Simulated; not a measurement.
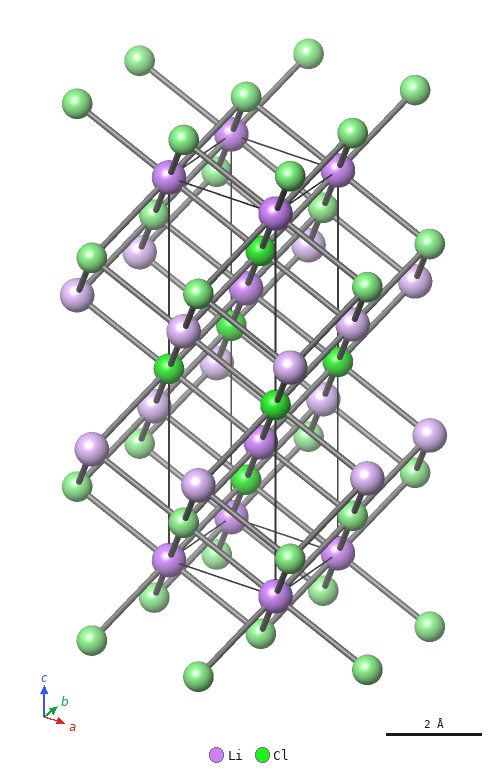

We look at a ball-and-stick model of the crystal slightly off an axis. One conventional unit cell is outlined, and atoms on its boundary appear in each equivalent place. Bonded atoms from the next cells complete the picture, in fainter colours.

LiCl, space group R-3m (No. 166), a = 3.615 Å, b = 3.615 Å, c = 8.412 Å, α = 90.00°, β = 90.00°, γ = 120.00°. Its origin is a structure type filled with these elements by a generator (whether the compound takes this form wasn't checked). The cell was then strained or its atoms displaced on purpose. It was run through an electronic-structure code as a DFT input.

This one geometry was computed with an electronic-structure code (DFT, plane waves, PAW) at three levels of theory: PBE, HSE06 and r2SCAN. It was relaxed with r2SCAN and then strained.

Q: How does the band gap change with the level of theory?

A: PBE: a gap of 6.33 eV, indirect; r2SCAN: a gap of 7.09 eV, indirect; HSE06: a gap of 7.69 eV, indirect.

Q: Collect the results in a table.

A:
| level | cutoff (eV) | k-mesh of the run's cell | gap (eV) | pressure (GPa) |
| --- | --- | --- | --- | --- |
| PBE | 420 | 8×8×8 | 6.33 | 2.8 |
| HSE06 | 420 | 6×6×6 | 7.69 | 2.0 |
| r2SCAN | 500 | 8×8×8 | 7.09 | 2.0 |

Gaps are taken on the k-mesh, the band path or extra points of each run.

Wall times with 2 atoms in the input: PBE single point, 0.6 s; r2SCAN single point, 1.4 s; HSE06 single point, 13 s. They ran on 4 threads of Arm Neoverse V1. Launch command: `dft run input.yaml --threads 4 --pin off --max-ram 4608MiB --backend cpu --events-out ev --progress --plain --runs-dir out`. Each time covers all that its run computed. The hosts were shared, and the program was a development build.
